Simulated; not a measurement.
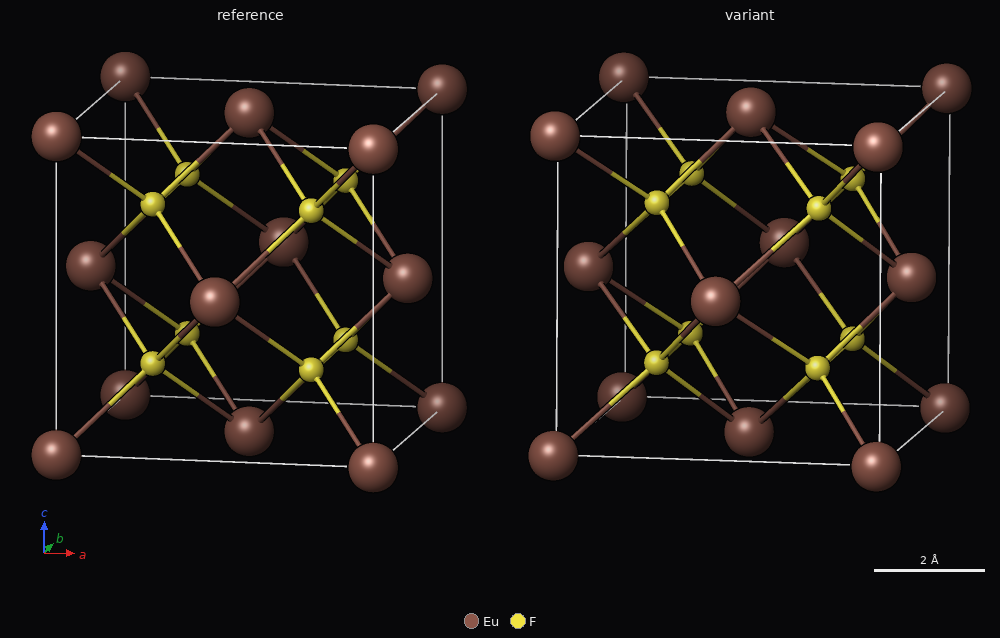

Left: solid EuF$_{2}$ (built on the CdCl2 type). Right: the same structure after one change, at the same scale. Style: ball-and-stick. Shown: the conventional cell (4 times the calculation's cell), slightly off an axis. Lengths and directions refer to the drawn axes.

Method: DFT PBE+U, scalar-relativistic, plane waves, PAW. (plane-wave cutoff 420 eV; k-point mesh 8 × 8 × 8; occupations gaussian; smearing width 0.05 eV; U Eu 6.0 eV; collinear spin)

Question: Which change leads from the left to the right?

Answer: The cell is strained by +2.3 % roughly along [3 −1 1], +0.8 % along [1 2 −1], none along the third axis (volume +3.2 %) and atoms are displaced by up to 0.07 Å (root mean square over those that move 0.05 Å) relative to the cell: Eu 0.07 Å along [−3 1 −1]. No relaxation follows.

Question: What does the change do?

Answer: Energy change: +8.4 meV per atom. The pressure goes from 0.0 to −1.7 GPa. The principal stresses (compression positive) are −1.1 GPa roughly along [−1 2 3], −1.5 GPa roughly along [0 3 −2], −2.4 GPa roughly along [3 0 1]. The largest force is 0.26 eV/Å, on the Eu atom, roughly along [3 −1 1]. The forces point straight back along the displacements (cosine −1.00). The absolute magnetisation stays at 7.06 μB per cell. The gap on the k-mesh: 2.54 eV before, 2.55 eV after. Among the bonded contacts that change: Eu–F 2.558 → 2.517 to 2.683 Å. The space group (tolerance 0.01 Å) goes from Fm-3m (No. 225) to P1 (No. 1).

Wall-clock times with 3 atoms in the input: PBE+U fixed-volume relaxation, 29 s; PBE+U single point, 81 s. They ran on 2 threads of Arm Neoverse V1. Launch command: `dft run input.yaml --threads 2 --pin off --max-ram 2662MiB --backend cpu --events-out ev --progress --plain --runs-dir out`. This isn't a like-for-like benchmark. The hosts were shared with other jobs. The program was a development build.
